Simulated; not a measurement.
# Geometry relaxation, with input and output: C7H22Si7 (part 2 of 2)

Continued. System: C7H22Si7 (36 atoms in the cell). Method: DFT PBE, scalar-relativistic, plane waves, PAW, no spin polarisation; cutoff 420 eV, 1×1×1 k-mesh, Gaussian smearing of 0.05 eV. The structure derives from an entry of the Crystallography Open Database. It belongs to a series of runs on one base structure; here: cluster of 14 atoms cut as a cube about point 0.26 0.45 0.45, cut bonds capped with H.

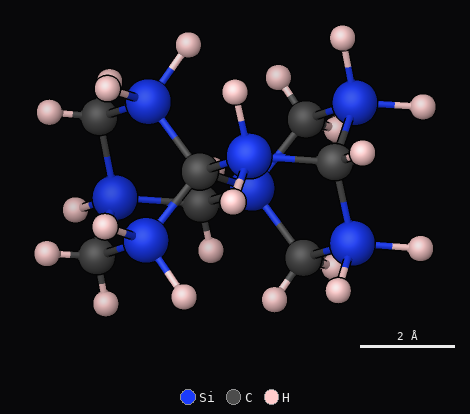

The geometry at step 3 of the log (ball-and-stick view of the molecule without its box, seen at a tilt).

**Output, continued**
```
  k-point 0: bands = ["-17.7307", "-17.0056", "-16.2906", "-16.0976", "-16.0053", "-15.7856", "-15.7054", "-11.8910", "-11.7934", "-11.6762", "-11.5277", "-11.2854", "-10.9961", "-9.9635", "-9.8824", "-9.7138", "-9.5971", "-9.2657", "-9.1870", "-8.9160", "-8.6914", "-8.1359", "-7.7861", "-7.6982", "-7.6798", "-7.5280", "-7.4074", "-7.2294", "-7.1918", "-6.9146", "-6.8398", "-6.6663", "-6.6608", "-6.4652", "-6.1751", "-6.1625", "-5.8079", "-5.7460", "-5.6350", "-0.2260", "0.0567", "0.0806", "0.2839", "0.3078", "0.3946", "0.4486", "0.4714", "0.6148", "0.6720", "0.7308", "0.8196", "1.0662", "1.0920", "1.1120", "1.1442", "1.2536", "1.3770", "1.4138", "1.4496", "1.5705", "1.5929", "1.6877", "1.7361", "1.7500", "1.7987", "1.8795", "1.8871", "1.9256", "2.0328", "2.1235", "2.1538", "2.2441", "2.3030", "2.3158", "2.3896"]
--- Relaxed structure (4 steps of the walk, 4 accepted, 0 SCFs on fresh bases) ---
  F+E_penalty+E_count = -6560.46645106 eV   max|allowed force component| = 1.399e-2 eV/Å
  atoms:
    - { symbol: Si, position: [0.5, 0.43812090966949047, 0.35278978017346374] }
    - { symbol: Si, position: [0.5, 0.43597874909580725, 0.6643675484499643] }
    - { symbol: Si, position: [0.3812405382762127, 0.6267629988465715, 0.35161588062508814] }
    - { symbol: Si, position: [0.6187594617237873, 0.6267629988465715, 0.35161588062508814] }
    - { symbol: Si, position: [0.3831663633050951, 0.3730627645909921, 0.5079317551923443] }
    - { symbol: Si, position: [0.616833636694905, 0.3730627645909921, 0.5079317551923443] }
    - { symbol: Si, position: [0.5, 0.5641743930945097, 0.5084901636434831] }
    - { symbol: C, position: [0.5, 0.4380785672511984, 0.46820912039459084] }
    - { symbol: C, position: [0.3832894989714263, 0.6276987261784718, 0.4671890581891284] }
    - { symbol: C, position: [0.6167105010285738, 0.6276987261784718, 0.4671890581891284] }
    - { symbol: C, position: [0.38245428582102603, 0.3738497356392236, 0.6235854103494046] }
    - { symbol: C, position: [0.6175457141789741, 0.3738497356392236, 0.6235854103494046] }
    - { symbol: C, position: [0.5, 0.5632707882850063, 0.3140891775777662] }
    - { symbol: C, position: [0.5, 0.5604572909125094, 0.6243678027897157] }
    - { symbol: H, position: [0.4070883582602065, 0.3868263604495535, 0.3214897765668416] }
    - { symbol: H, position: [0.5929116417397935, 0.3868263604495535, 0.3214897765668416] }
    - { symbol: H, position: [0.5, 0.4351979731855708, 0.7559425706022463] }
    - { symbol: H, position: [0.2865688010752549, 0.5781818339109283, 0.320898155698435] }
    - { symbol: H, position: [0.3805000836582446, 0.7254112562075928, 0.31911589082188685] }
    - { symbol: H, position: [0.713431198924745, 0.5781818339109283, 0.320898155698435] }
    - { symbol: H, position: [0.6194999163417555, 0.7254112562075928, 0.31911589082188685] }
    - { symbol: H, position: [0.38535067625734076, 0.2738261144692009, 0.47694157779030455] }
    - { symbol: H, position: [0.2872107002962741, 0.41823197229444514, 0.47565775080125716] }
    - { symbol: H, position: [0.6146493237426593, 0.2738261144692009, 0.47694157779030455] }
    - { symbol: H, position: [0.712789299703726, 0.41823197229444514, 0.47565775080125716] }
    - { symbol: H, position: [0.3123336496724579, 0.5952026812110933, 0.4905216544623186] }
    - { symbol: H, position: [0.38437655264621345, 0.7008765321127729, 0.48942614629214276] }
    - { symbol: H, position: [0.6876663503275422, 0.5952026812110933, 0.4905216544623186] }
    - { symbol: H, position: [0.6156234473537866, 0.7008765321127729, 0.48942614629214276] }
    - { symbol: H, position: [0.3802433053706132, 0.30105479952835007, 0.6465408049441532] }
    - { symbol: H, position: [0.3124660111885167, 0.4089653085462667, 0.6459376946787102] }
    - { symbol: H, position: [0.6197566946293869, 0.30105479952835007, 0.6465408049441532] }
    - { symbol: H, position: [0.6875339888114833, 0.4089653085462667, 0.6459376946787102] }
    - { symbol: H, position: [0.5, 0.5619832554261829, 0.2468699366286978] }
    - { symbol: H, position: [0.4320383630460417, 0.5981357837543999, 0.6476955863080202] }
    - { symbol: H, position: [0.5679616369539584, 0.5981357837543999, 0.6476955863080202] }
--- Löwdin populations: 36 sites ---
  site symbol       q [e]
     0     Si      3.1959
     1     Si      3.0016
     2     Si      3.1886
     3     Si      3.1886
     4     Si      3.2023
     5     Si      3.2023
     6     Si      2.8860
     7      C      5.0024
     8      C      4.8663
     9      C      4.8663
    10      C      4.8698
    11      C      4.8698
    12      C      4.9307
    13      C      4.8716
    14      H      1.0926
    15      H      1.0926
    16      H      1.1045
    17      H      1.0901
    18      H      1.0919
    19      H      1.0901
    20      H      1.0919
    21      H      1.0910
    22      H      1.0995
    23      H      1.0910
    24      H      1.0995
    25      H      0.7864
    26      H      0.7840
    27      H      0.7864
    28      H      0.7840
    29      H      0.7803
    30      H      0.7818
    31      H      0.7803
    32      H      0.7818
    33      H      0.7745
    34      H      0.7858
    35      H      0.7858
  spilling = 0.015541 (of n_electrons = 78.000000)
```

**File populations.tsv**
```
# site	symbol	l	j	q
# orbitals = lowdin
# n_electrons = 78.000000
# spilling = 0.015541
0	Si	0_3S	-	1.001065
0	Si	1_3P	-	2.194816
1	Si	0_3S	-	0.962857
1	Si	1_3P	-	2.038729
2	Si	0_3S	-	1.006701
2	Si	1_3P	-	2.181909
3	Si	0_3S	-	1.006701
3	Si	1_3P	-	2.181909
4	Si	0_3S	-	1.005529
4	Si	1_3P	-	2.196724
5	Si	0_3S	-	1.005529
5	Si	1_3P	-	2.196724
6	Si	0_3S	-	0.927968
6	Si	1_3P	-	1.958064
7	C	0_2S	-	1.165166
7	C	1_2P	-	3.837232
8	C	0_2S	-	1.122983
8	C	1_2P	-	3.743272
9	C	0_2S	-	1.122983
9	C	1_2P	-	3.743272
10	C	0_2S	-	1.124816
10	C	1_2P	-	3.745028
11	C	0_2S	-	1.124816
11	C	1_2P	-	3.745028
12	C	0_2S	-	1.144054
12	C	1_2P	-	3.786684
13	C	0_2S	-	1.126705
13	C	1_2P	-	3.744869
14	H	0_1S	-	1.092574
15	H	0_1S	-	1.092574
16	H	0_1S	-	1.104518
17	H	0_1S	-	1.090100
18	H	0_1S	-	1.091925
19	H	0_1S	-	1.090100
20	H	0_1S	-	1.091925
21	H	0_1S	-	1.090977
22	H	0_1S	-	1.099471
23	H	0_1S	-	1.090977
24	H	0_1S	-	1.099471
25	H	0_1S	-	0.786363
26	H	0_1S	-	0.784006
27	H	0_1S	-	0.786363
28	H	0_1S	-	0.784006
29	H	0_1S	-	0.780336
30	H	0_1S	-	0.781776
31	H	0_1S	-	0.780336
32	H	0_1S	-	0.781776
33	H	0_1S	-	0.774541
34	H	0_1S	-	0.785768
35	H	0_1S	-	0.785768
```

**Trajectory as extended XYZ (Å, eV, eV/Å), 4 frames, from step=1 to step=4**
```
36
Lattice="13.0000 0.0000 0.0000 0.0000 14.2000 0.0000 0.0000 0.0000 16.4000" Properties=species:S:1:pos:R:3:forces:R:3 step=1 energy=-6560.36821
Si    6.5000    6.2074    5.7780    0.0000   0.3563   0.2782
Si    6.5000    6.2074   10.8518    0.0000   0.1022   0.1024
Si    4.9540    8.8852    5.7780    0.0472  -0.0773   0.2724
Si    8.0460    8.8852    5.7780   -0.0472  -0.0773   0.2724
Si    4.9540    5.3148    8.3149    0.2449   0.0357   0.4105
Si    8.0460    5.3148    8.3149   -0.2449   0.0357   0.4105
Si    6.5000    7.9926    8.3149    0.0000   0.3929   0.4897
C     6.5000    6.2074    7.6851    0.0000  -0.0930  -0.4234
C     4.9540    8.8852    7.6851    0.5241  -0.2623  -0.6317
C     8.0460    8.8852    7.6851   -0.5241  -0.2623  -0.6317
C     4.9540    5.3148   10.2220    0.4786   0.2755  -0.5278
C     8.0460    5.3148   10.2220   -0.4786   0.2755  -0.5278
C     6.5000    7.9926    5.1482    0.0000  -0.0213   0.5376
C     6.5000    7.9926   10.2220    0.0000  -0.7538  -0.4329
H     5.2831    5.5049    5.2823   -0.0886  -0.1462  -0.0924
H     7.7169    5.5049    5.2823    0.0886  -0.1462  -0.0924
H     6.5000    6.2074   12.3418    0.0000  -0.0364   0.2310
H     3.7371    8.1826    5.2823   -0.1192  -0.0124  -0.1084
H     4.9540   10.2903    5.2823   -0.0381   0.1183  -0.1003
H     9.2629    8.1826    5.2823    0.1192  -0.0124  -0.1084
H     8.0460   10.2903    5.2823    0.0381   0.1183  -0.1003
H     4.9540    3.9097    7.8192   -0.0398  -0.1001  -0.1147
H     3.7371    6.0174    7.8192   -0.1155  -0.0163  -0.1146
H     8.0460    3.9097    7.8192    0.0398  -0.1001  -0.1147
H     9.2629    6.0174    7.8192    0.1155  -0.0163  -0.1146
H     4.0638    8.3712    8.0477   -0.2512  -0.0230   0.1278
H     4.9540    9.9131    8.0477   -0.0603   0.2483   0.1730
H     8.9362    8.3712    8.0477    0.2512  -0.0230   0.1278
H     8.0460    9.9131    8.0477    0.0603   0.2483   0.1730
H     4.9540    4.2869   10.5846   -0.1063  -0.2442   0.1643
H     4.0638    5.8288   10.5846   -0.2574   0.0347   0.1766
H     8.0460    4.2869   10.5846    0.1063  -0.2442   0.1643
H     8.9362    5.8288   10.5846    0.2574   0.0347   0.1766
H     6.5000    7.9926    4.0582    0.0000  -0.0160  -0.3874
H     5.6098    8.5065   10.5846   -0.1749   0.2037   0.1671
H     7.3902    8.5065   10.5846    0.1749   0.2037   0.1671
36
Lattice="13.0000 0.0000 0.0000 0.0000 14.2000 0.0000 0.0000 0.0000 16.4000" Properties=species:S:1:pos:R:3:forces:R:3 step=2 energy=-6560.44885
Si    6.5000    6.2259    5.7796    0.0000   0.0743   0.1485
Si    6.5000    6.1910   10.9179    0.0000  -0.0278  -0.2608
Si    4.9517    8.9042    5.7544    0.1227  -0.0561   0.1495
Si    8.0483    8.9042    5.7544   -0.1227  -0.0561   0.1495
Si    4.9788    5.3048    8.3379    0.0176   0.0645   0.0696
Si    8.0212    5.3048    8.3379   -0.0176   0.0645   0.0696
Si    6.5000    8.0042    8.3406    0.0000   0.1079  -0.0328
C     6.5000    6.2214    7.6822    0.0000  -0.1215  -0.1144
C     4.9802    8.9023    7.6565    0.1278  -0.1340  -0.1646
C     8.0198    8.9023    7.6565   -0.1278  -0.1340  -0.1646
C     4.9721    5.3056   10.2415    0.2007   0.1138  -0.1671
C     8.0279    5.3056   10.2415   -0.2007   0.1138  -0.1671
C     6.5000    8.0060    5.1415    0.0000  -0.0166   0.1248
C     6.5000    7.9574   10.2478    0.0000  -0.2392  -0.1624
H     5.2970    5.4945    5.2692   -0.0506  -0.0168  -0.0135
H     7.7030    5.4945    5.2692    0.0506  -0.0168  -0.0135
H     6.5000    6.1747   12.4172    0.0000   0.0163   0.0306
H     3.7277    8.2173    5.2367   -0.0318  -0.0146   0.0079
H     4.9426   10.3075    5.2356   -0.0026   0.0417  -0.0136
H     9.2723    8.2173    5.2367    0.0318  -0.0146   0.0079
H     8.0574   10.3075    5.2356    0.0026   0.0417  -0.0136
H     4.9728    3.9047    7.8112    0.0282  -0.0482   0.0106
H     3.7472    5.9719    7.8123   -0.0656   0.0040   0.0118
H     8.0272    3.9047    7.8112   -0.0282  -0.0482   0.0106
H     9.2528    5.9719    7.8123    0.0656   0.0040   0.0118
H     4.0715    8.4143    8.0273   -0.1297   0.0295   0.0642
H     4.9857    9.9346    8.0254   -0.0546   0.1177   0.0716
H     8.9285    8.4143    8.0273    0.1297   0.0295   0.0642
H     8.0143    9.9346    8.0254    0.0546   0.1177   0.0716
H     4.9571    4.2731   10.6091   -0.0664  -0.1029   0.0571
H     4.0698    5.8078   10.6094   -0.1249  -0.0075   0.0448
H     8.0429    4.2731   10.6091    0.0664  -0.1029   0.0571
H     8.9302    5.8078   10.6094    0.1249  -0.0075   0.0448
H     6.5000    7.9925    4.0432    0.0000  -0.0365  -0.1316
H     5.6135    8.4823   10.6229   -0.0667   0.1298   0.0700
H     7.3865    8.4823   10.6229    0.0667   0.1298   0.0700
36
Lattice="13.0000 0.0000 0.0000 0.0000 14.2000 0.0000 0.0000 0.0000 16.4000" Properties=species:S:1:pos:R:3:forces:R:3 step=3 energy=-6560.46433
Si    6.5000    6.2212    5.7843    0.0000  -0.0005   0.0463
Si    6.5000    6.1920   10.9006    0.0000  -0.0171  -0.0477
Si    4.9560    8.9007    5.7633    0.0051  -0.0011   0.0190
Si    8.0440    8.9007    5.7633   -0.0051  -0.0011   0.0190
Si    4.9779    5.3029    8.3329   -0.0232  -0.0006   0.0100
Si    8.0221    5.3029    8.3329    0.0232  -0.0006   0.0100
Si    6.5000    8.0083    8.3381    0.0000   0.0590   0.0201
C     6.5000    6.2200    7.6801    0.0000  -0.0339  -0.0445
C     4.9800    8.9083    7.6604    0.0214  -0.0401  -0.0337
C     8.0200    8.9083    7.6604   -0.0214  -0.0401  -0.0337
C     4.9715    5.3063   10.2311    0.0522   0.0335  -0.0255
C     8.0285    5.3063   10.2311   -0.0522   0.0335  -0.0255
C     6.5000    7.9990    5.1477    0.0000  -0.0048  -0.0035
C     6.5000    7.9602   10.2409    0.0000  -0.0542  -0.0353
H     5.2939    5.4883    5.2732   -0.0051   0.0079  -0.0012
H     7.7061    5.4883    5.2732    0.0051   0.0079  -0.0012
H     6.5000    6.1799   12.4026    0.0000   0.0040  -0.0054
H     3.7267    8.2154    5.2496   -0.0001  -0.0051   0.0129
H     4.9448   10.3046    5.2383    0.0082  -0.0005  -0.0033
H     9.2733    8.2154    5.2496    0.0001  -0.0051   0.0129
H     8.0552   10.3046    5.2383   -0.0082  -0.0005  -0.0033
H     4.9839    3.8972    7.8138    0.0220  -0.0018   0.0067
H     3.7339    5.9577    7.8118    0.0027  -0.0030   0.0021
H     8.0161    3.8972    7.8138   -0.0220  -0.0018   0.0067
H     9.2661    5.9577    7.8118   -0.0027  -0.0030   0.0021
H     4.0612    8.4354    8.0380    0.0023   0.0306   0.0063
H     4.9878    9.9455    8.0282   -0.0123   0.0000   0.0110
H     8.9388    8.4354    8.0380   -0.0023   0.0306   0.0063
H     8.0122    9.9455    8.0282    0.0123   0.0000   0.0110
H     4.9485    4.2715   10.6040   -0.0184   0.0063   0.0068
H     4.0625    5.8043   10.5999   -0.0043  -0.0182   0.0051
H     8.0515    4.2715   10.6040    0.0184   0.0063   0.0068
H     8.9375    5.8043   10.5999    0.0043  -0.0182   0.0051
H     6.5000    7.9789    4.0449    0.0000   0.0014   0.0170
H     5.6148    8.4935   10.6206    0.0165   0.0154   0.0106
H     7.3852    8.4935   10.6206   -0.0165   0.0154   0.0106
36
Lattice="13.0000 0.0000 0.0000 0.0000 14.2000 0.0000 0.0000 0.0000 16.4000" Properties=species:S:1:pos:R:3:forces:R:3 step=4 energy=-6560.46645
Si    6.5000    6.2213    5.7858    0.0000   0.0057   0.0118
Si    6.5000    6.1909   10.8956    0.0000   0.0027  -0.0038
Si    4.9561    8.9000    5.7665    0.0069  -0.0050  -0.0023
Si    8.0439    8.9000    5.7665   -0.0069  -0.0050  -0.0023
Si    4.9812    5.2975    8.3301   -0.0028   0.0021   0.0009
Si    8.0188    5.2975    8.3301    0.0028   0.0021   0.0009
Si    6.5000    8.0113    8.3392    0.0000  -0.0022   0.0018
C     6.5000    6.2207    7.6786    0.0000   0.0069  -0.0056
C     4.9828    8.9133    7.6619   -0.0004   0.0039  -0.0010
C     8.0172    8.9133    7.6619    0.0004   0.0039  -0.0010
C     4.9719    5.3087   10.2268    0.0020  -0.0029  -0.0030
C     8.0281    5.3087   10.2268   -0.0020  -0.0029  -0.0030
C     6.5000    7.9984    5.1511    0.0000   0.0050   0.0014
C     6.5000    7.9585   10.2396    0.0000   0.0050  -0.0015
H     5.2921    5.4929    5.2724    0.0011  -0.0043  -0.0001
H     7.7079    5.4929    5.2724   -0.0011  -0.0043  -0.0001
H     6.5000    6.1798   12.3975    0.0000  -0.0016  -0.0004
H     3.7254    8.2102    5.2627    0.0016  -0.0010   0.0009
H     4.9465   10.3008    5.2335   -0.0037   0.0018   0.0005
H     9.2746    8.2102    5.2627   -0.0016  -0.0010   0.0009
H     8.0535   10.3008    5.2335    0.0037   0.0018   0.0005
H     5.0096    3.8883    7.8218    0.0029  -0.0017  -0.0025
H     3.7337    5.9389    7.8008    0.0018  -0.0062   0.0019
H     7.9904    3.8883    7.8218   -0.0029  -0.0017  -0.0025
H     9.2663    5.9389    7.8008   -0.0018  -0.0062   0.0019
H     4.0603    8.4519    8.0446    0.0063   0.0113  -0.0008
H     4.9969    9.9524    8.0266   -0.0011  -0.0140   0.0023
H     8.9397    8.4519    8.0446   -0.0063   0.0113  -0.0008
H     8.0031    9.9524    8.0266    0.0011  -0.0140   0.0023
H     4.9432    4.2750   10.6033   -0.0070   0.0111  -0.0017
H     4.0621    5.8073   10.5934    0.0077  -0.0040   0.0021
H     8.0568    4.2750   10.6033    0.0070   0.0111  -0.0017
H     8.9379    5.8073   10.5934   -0.0077  -0.0040   0.0021
H     6.5000    7.9802    4.0487    0.0000   0.0007   0.0036
H     5.6165    8.4935   10.6222    0.0122  -0.0021  -0.0009
H     7.3835    8.4935   10.6222   -0.0122  -0.0021  -0.0009
```

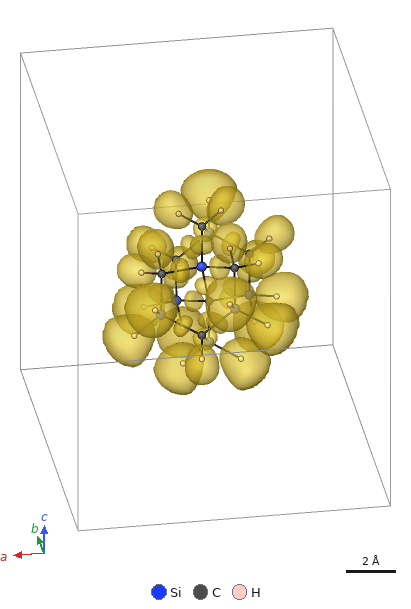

Isosurface of the ELF at 0.85 (yellow), seen at an oblique angle. Only the valence region is drawn (cores and ρ < 0.01 e/Å³ removed). Sticks mark near contacts. Counts are for one cell; the picture repeats the cell along the surface. Profiles from the grid: C–H (1.10 Å): the ELF climbs to about 1 towards the hydrogen, as it does in any bond to H; a covalent bond by its length. Si–H (1.50 Å): the ELF is about 1 at the midpoint; a covalent bond by its length. In a PAW calculation such maps are meaningful between the atoms, not at the nuclei.

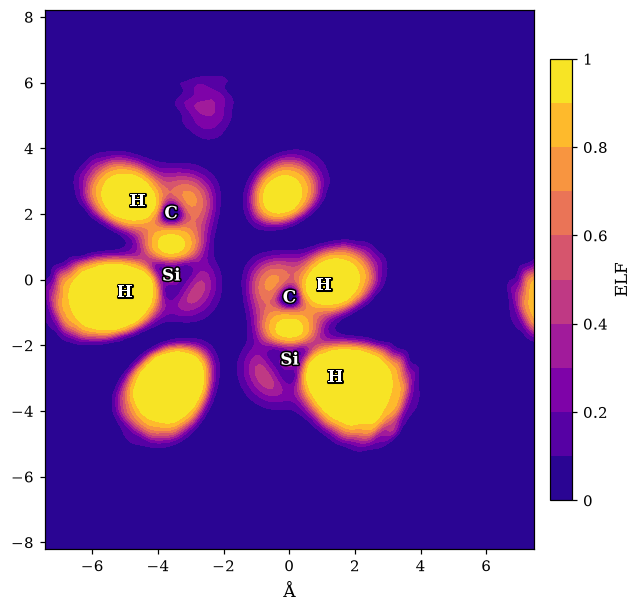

ELF on the (100) plane of the calculation cell, a cut from vacuum to vacuum. The plane passes through Si, C and H nuclei.

**Results in brief**

| quantity | value |
| --- | --- |
| outcome | converged |
| electrons treated | 78 |
| free energy | −6560.4665 eV |
| Fermi energy | −2.930 eV |
| gap on the k-point mesh | 5.41 eV |
| final volume | 3027.44 Å³ |
| largest force (length of the vector) at the end | 0.014 eV/Å |
| wall time | 29 s (CPU time 1.9 min) |
| peak memory | 1.6 GiB |

The program warns: the exchange-correlation potential is rough where the density is thin.

Hardware: 4 threads of Arm Neoverse V1. The host was shared, and the program was a development build.
